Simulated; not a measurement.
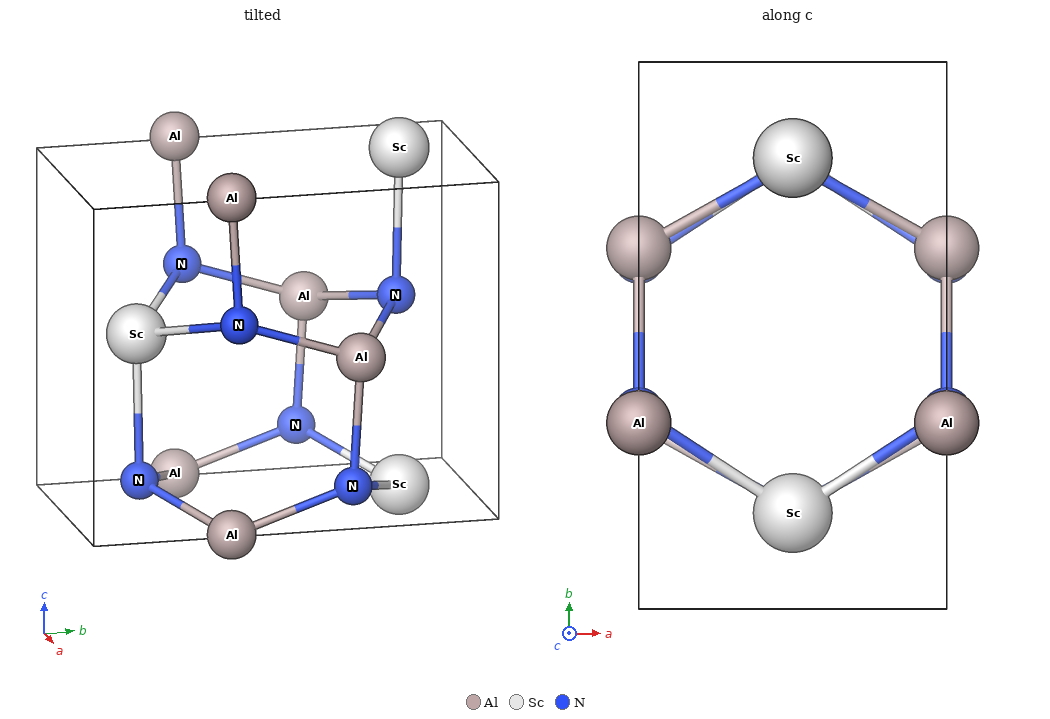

Crystal structure, ball-and-stick style, seen slightly off an axis and along the c axis. The lines enclose the conventional unit cell; boundary atoms appear with their images.

ScAlN2, space group Pmc2_1 (No. 26), a = 3.323 Å, b = 5.904 Å, c = 4.951 Å, α = 90.00°, β = 90.00°, γ = 90.00°. Origin of the cell: a structure type filled with these elements by a generator (whether the compound takes this form wasn't checked). Earlier steps of the study may have refined or changed the cell and positions. It was run through an electronic-structure code as a DFT input.

This one geometry was computed with an electronic-structure code (DFT, plane waves, PAW) at four levels of theory: r2SCAN, HSE06, PBE and PBE0. It was relaxed beforehand with r2SCAN.

**Which level gives the highest pressure at this volume, and what does that say about its equilibrium volume?**

Highest: PBE (2.9 GPa), which points to the largest equilibrium volume. Lowest, with the smallest volume: HSE06 (-0.7 GPa) and PBE0 (-0.7 GPa). Levels within 0.5 GPa of each other can't be told apart.

**How does the band gap change with the level of theory?**

PBE: a gap of 2.97 eV, direct; r2SCAN: a gap of 3.42 eV, direct; HSE06: a gap of 4.23 eV, indirect; PBE0: a gap of 4.95 eV, indirect.

**Collect the results in a table.**

| level | cutoff (eV) | k-mesh of the run's cell | gap (eV) | pressure (GPa) |
| --- | --- | --- | --- | --- |
| r2SCAN | 500 | 8×4×6 | 3.42 | 0.0 |
| HSE06 | 420 | 4×4×4 | 4.23 | -0.7 |
| PBE | 420 | 8×4×6 | 2.97 | 2.9 |
| PBE0 | 420 | 4×4×4 | 4.95 | -0.7 |

Gaps are taken on the k-mesh, the band path or extra points of each run.

Wall-clock times with 8 atoms in the input: PBE band structure, 6.3 s; r2SCAN single point, 8.9 s; PBE0 single point, 75 s; HSE06 single point, 81 s. They ran on 4 threads of Intel Xeon Platinum 8488C (Sapphire Rapids). Launch command: `dft run input.yaml --threads 4 --pin off --max-ram 6451MiB --backend cpu --events-out ev --progress --plain --runs-dir out`. Each time covers all that its run computed. The hosts were shared, and the program was a development build.
